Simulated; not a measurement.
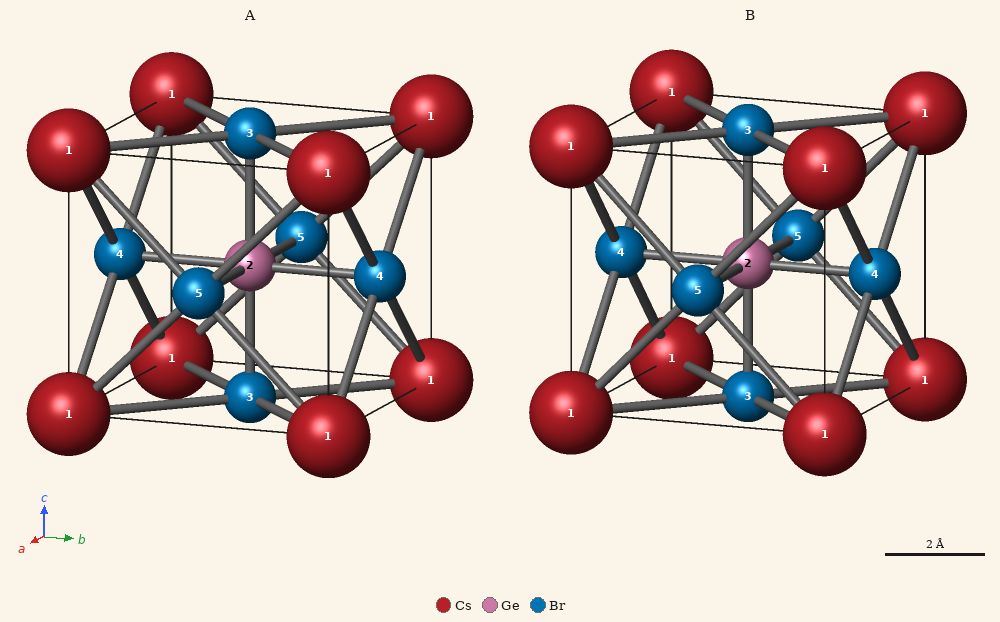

Two geometries of crystalline CsGeBr3 (built on the cubic perovskite type) at its r2SCAN-relaxed geometry: one is the relaxed structure, the other was perturbed away from it. A ball-and-stick model of the cell of the calculation, seen slightly off an axis.

Computed with DFT, r2SCAN, plane waves, PAW. (plane-wave cutoff 500 eV; k-point mesh 6 × 6 × 6; occupations fixed; no spin polarisation)

Which is the distorted one, and what does the distortion cost?

Answer. Structure A is the perturbed one. The cell is strained by −0.9 % along c and +2.5 % across it (volume +4.1 %). The atoms and the free axis were relaxed with r2SCAN under that strain, and this is a single point on that geometry. It costs 9.0 meV per atom. The pressure goes from −0.2 to −1.1 GPa. The principal stresses (compression positive) are −0.2 GPa along c and −1.5 GPa across it. All forces vanish by symmetry. The band gap goes from 0.75 to 0.85 eV. Among the bonded contacts that change: Br–Cs 3.930 → 3.961 to 4.028 Å, Br–Ge 2.779 → 2.753 to 2.848 Å. The space group (tolerance 0.01 Å) goes from Pm-3m (No. 221) to P4/mmm (No. 123).

Of two timed runs behind this (r2SCAN single point; inputs of 5 atoms), the shorter took 26 s of wall time and the longer 34 s, on 2 threads (processor not recorded). Launch command: `dft run input.yaml --threads 2 --pin off --max-ram 2211MiB --backend cpu --events-out ev --progress --plain --runs-dir out`. The program was a development build.
